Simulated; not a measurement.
```cif
data_structure
_symmetry_space_group_name_H-M 'P 1'
_symmetry_Int_Tables_number 1
_cell_length_a 3.1661
_cell_length_b 3.1661
_cell_length_c 4.4775
_cell_angle_alpha 90.000
_cell_angle_beta 90.000
_cell_angle_gamma 90.000
_cell_volume 44.88
loop_
_atom_site_label
_atom_site_type_symbol
_atom_site_fract_x
_atom_site_fract_y
_atom_site_fract_z
_atom_site_occupancy
Co1 Co 0.00000 0.00000 0.00000 1
O1 O 0.00000 0.50000 0.75000 1
Co2 Co 0.50000 0.50000 0.50000 1
O2 O 0.50000 0.00000 0.25000 1
```

Space group F-43m (the run itself found P-4m2); started from the zinc blende prototype, which need not be the ambient phase; computed pressure about 11 GPa in this cell; Hubbard U of 3.32 eV on Co d only; spin-polarised.

The calculation used DFT r2SCAN+U, scalar-relativistic, plane waves, PAW.

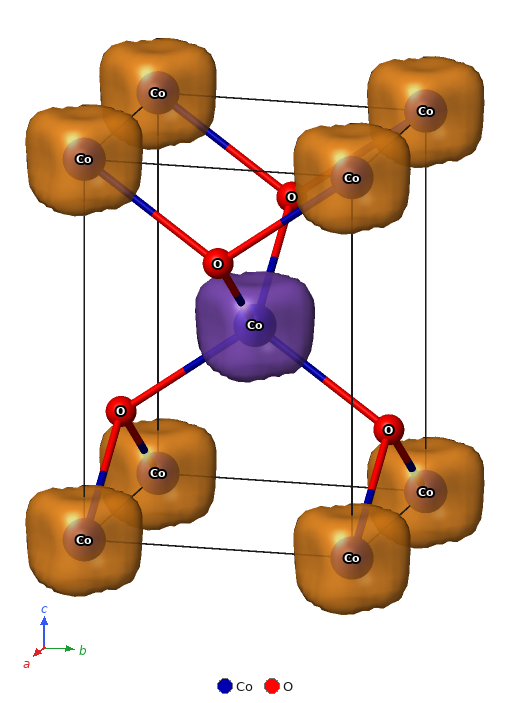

CoO. Isosurfaces of the spin density (up minus down) at +0.5 (orange) and −0.5 e/Å³ (purple), seen slightly off an axis. Sticks mark near contacts.

In a PAW calculation such maps are meaningful between the atoms, not at the nuclei.

**Where is the spin, and how is it ordered?**

The largest spin moments sit on Co: +2.4 μB and −2.4 μB in one cell of 4 atoms: antiferromagnetic in this solution, which needn't be the ground state, with some nearest magnetic neighbours parallel and some opposed. The cell of the calculation (4 atoms) carries 0.0 μB of net spin moment.

Cost: the r2SCAN+U single point behind this (4 atoms in its input) took 86 s of wall time on one thread of Intel Xeon 6975P-C (Granite Rapids), with a peak memory of 1.8 GiB. The command was `dft run input.yaml --threads 1 --pin off --max-ram 2560MiB --backend cpu --events-out ev --progress --plain --runs-dir out`. The host was shared with other jobs. The program was a development build.
